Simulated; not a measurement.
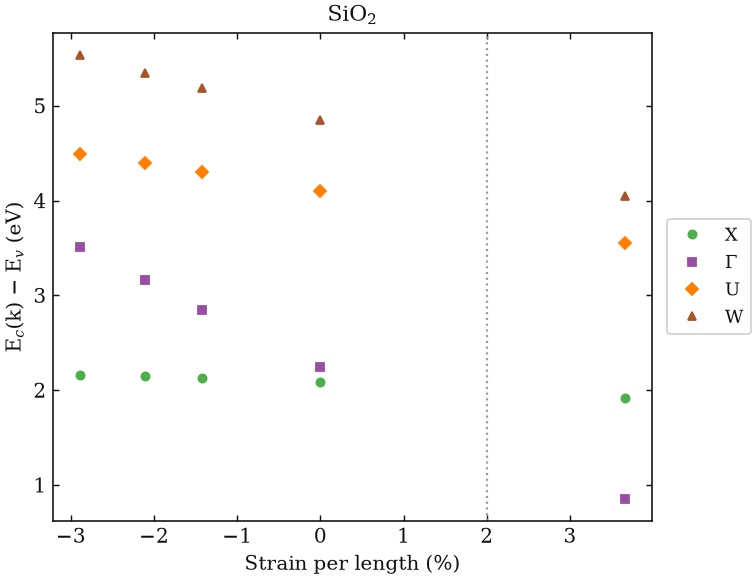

Lowest conduction level at each named k point, counted from the valence-band top at X. The names follow the standardised cell of this lattice; in reduced coordinates of the cell that was run, X is (0.5, 0, 0.5), U is (0.625, 0.25, 0.625) and W is (0.5, 0.25, 0.75). One run is left out (dotted line).

System: fluorite-type SiO₂, space group Fm-3m (No. 225), 3 atoms in the primitive cell, relaxed with r2SCAN; unstrained, cubic a = 4.528 Å. All lengths are scaled by the strain listed; symmetry fixes the atoms. Points keep the names and reduced coordinates of the unstrained primitive cell. Method: PBE, built-in PAW set, no spin polarisation, no spin-orbit coupling, 10×10×10 k mesh, 420 eV cutoff, Fermi-Dirac smearing of 0.02 eV.

| strain | X (eV) | Γ (eV) | U (eV) | W (eV) |
| --- | --- | --- | --- | --- |
| −2.89 % | 2.16 | 3.51 | 4.49 | 5.54 |
| −2.11 % | 2.14 | 3.16 | 4.40 | 5.35 |
| −1.42 % | 2.13 | 2.85 | 4.30 | 5.18 |
| 0 % | 2.09 | 2.24 | 4.10 | 4.85 |
| +3.66 % | 1.91 | 0.85 | 3.55 | 4.05 |

### Fill in the row for +2 %.

Fits through the other points give 2.00 eV at X, 1.45 eV at Γ, 3.81 eV at U and 4.40 eV at W (parabolas). The run itself gives 2.00, 1.45, 3.81 and 4.40 eV, within 0.01 eV of the estimates.

### Does the lowest of these conduction levels change place?

Going by straight lines between the points, the lowest is the one at X up to about +0.4 % and the one at Γ beyond. With the valence top at X, the lowest of these transitions turns from direct to indirect near +0.4 %.

LDA, GGA and most meta-GGA functionals understate gaps. The cell was built by a generator and needn't be a form met in nature. The usual form of SiO2 is α-quartz.

Time and hardware: 6 timed runs behind this (PBE single point; inputs of 3 atoms) needed 0.38 to 0.94 s of wall time each (median 0.66 s), on 2 to 4 threads of Arm Neoverse V1 (where recorded). Launch command of the longest: `dft run input.yaml --threads 4 --pin off --max-ram 3686MiB --backend cpu --events-out ev --progress --plain --runs-dir out`. Some hosts were shared with other jobs. The program was a development build.
